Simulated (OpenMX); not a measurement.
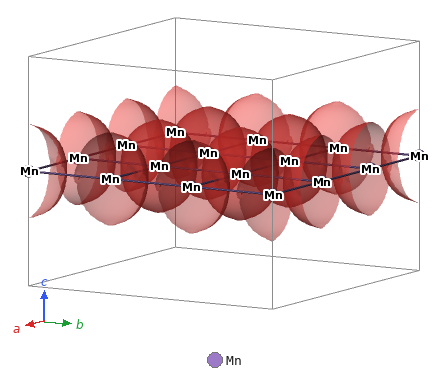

Figure. Mn. Isosurfaces of the magnetisation density (up minus down) at +0.08 (red) and −0.08 e/Å³ (blue), seen at an oblique angle. Sticks mark near contacts.

Spin-polarised.

Theory: OpenMX, Kohn-Sham DFT of a periodic cell, PBE, OpenMX 2013 PBE set.

The density is the valence pseudo-density of a pseudopotential calculation; it isn't the true density close to the nuclei.

Which atoms carry the moments, and with what signs?

The largest spin moments sit on Mn: +4.2 μB in one cell of 1 atoms: a single local moment. The cell of the calculation (1 atoms) carries 4.2 μB of net spin moment. Only one sign reaches the isovalue.

Run time: the PBE single point behind this needed 20 s of wall time on one thread of AMD EPYC 9R45 (Zen 5). The command was `openmx Mn.dat -nt 1 > Mn.std`. The host was shared with other jobs, which can slow a run.
